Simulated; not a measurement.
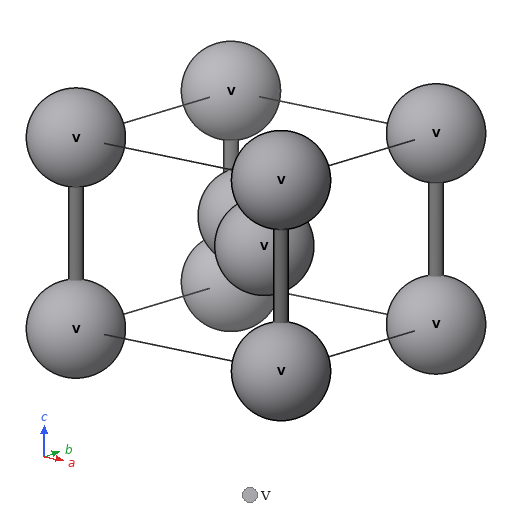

System: V, space group P6/mmm (No. 191). The picture shows the conventional cell.

Starting cell:
```
CELL_PARAMETERS angstrom
4.43642 0.00000 0.00000
-2.21821 3.84205 0.00000
0.00000 0.00000 2.37055
ATOMIC_POSITIONS crystal
V 0.00000 0.00000 0.00000
V 0.33333 0.66667 0.50000
V 0.66667 0.33333 0.50000
```

One of the inputs:
```
crystal:
  lattice:
    - [4.3764620595, 0.0, 0.0]
    - [-2.1882310298, 3.7901273223, 0.0]
    - [0.0, 0.0, 2.3385085095]
  atoms:
    - { symbol: V, position: [1.0, 0.0, 0.0], spin: 1.0 }
    - { symbol: V, position: [0.3333333333, 0.6666666667, 0.5], spin: 1.0 }
    - { symbol: V, position: [0.6666666667, 0.3333333333, 0.5], spin: 1.0 }
hamiltonian:
  xc: r2scan
  pseudopotentials:
    kind: paw
    paw:
      V: "pseudopotentials/V.paw"
basis:
  ecutwfc: 500
  fft_grid_basis: typed
kpoints:
  mp_grid: { grid: [11, 11, 17], shift: [0, 0, 0] }
magnetization:
  spin_polarized: true
scf:
  occupations: { method: fermi_dirac, width: 0.05 }
output:
  stress: true
```

Computed with an electronic-structure code: plane-wave DFT, scalar-relativistic PAW made under PBE with cores redone for the functional, no dispersion; the given relaxed cell is scaled uniformly, energy at zero smearing counts from the unscaled cell, pressure at the given Fermi-Dirac smearing is positive in compression. Level: r2SCAN, spin-polarised. The state reached is without moments.

```
       setting     value
   wave cutoff    500 eV
smearing width   0.05 eV
        k mesh  11×11×17
```

V(given) is 13.47 Å³/atom.

Predict the energy change per atom and pressure against V/V(given). The V/V(given) takes the values 0.88, 0.92, 0.96, 1.00, 1.04, 1.08, 1.12.

A third-order Birch–Murnaghan fit gives V0 = 13.45 Å³/atom, B0 = 186 GPa and B′ = 3.8. The energy change per atom is 135 meV at V/V(given) 0.88 and 96 meV at 1.12; the lowest computed point is at V/V(given) 1.00 (0 meV), and no other minimum shows. The pressure falls from 29.90 GPa at V/V(given) 0.88 to −17.10 GPa at 1.12, and changes sign near 1.00.

```json
{"V/V(given)": "0.88", "energy change per atom (meV)": "135", "pressure (GPa)": "29.90"}
{"V/V(given)": "0.92", "energy change per atom (meV)": "55", "pressure (GPa)": "17.89"}
{"V/V(given)": "0.96", "energy change per atom (meV)": "12", "pressure (GPa)": "7.98"}
{"V/V(given)": "1.00", "energy change per atom (meV)": "0", "pressure (GPa)": "-0.17"}
{"V/V(given)": "1.04", "energy change per atom (meV)": "12", "pressure (GPa)": "-6.92"}
{"V/V(given)": "1.08", "energy change per atom (meV)": "46", "pressure (GPa)": "-12.50"}
{"V/V(given)": "1.12", "energy change per atom (meV)": "96", "pressure (GPa)": "-17.10"}
```

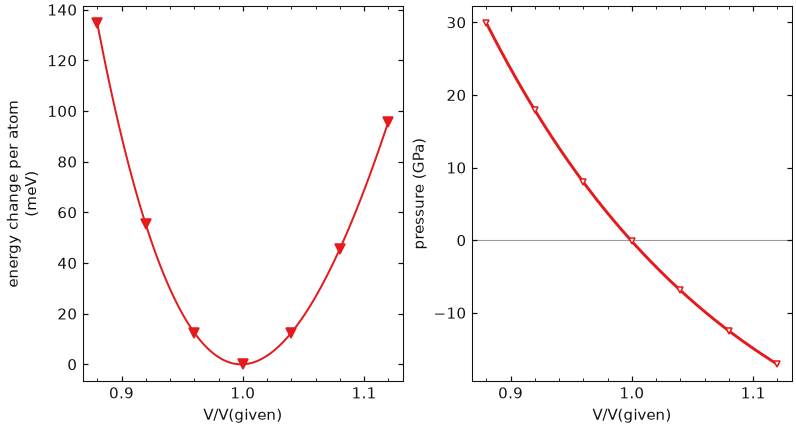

Time and hardware: 7 timed runs behind this (r2SCAN equation of state; inputs of 3 atoms) took 31 to 51 s of wall time each (median 38 s), on 2 threads of Arm Neoverse V2. Launch command: `dft run input.yaml --threads 2 --pin off --max-ram 6144MiB --backend cpu --events-out ev --progress --plain --runs-dir out`. The hosts were shared, and the program was a development build.
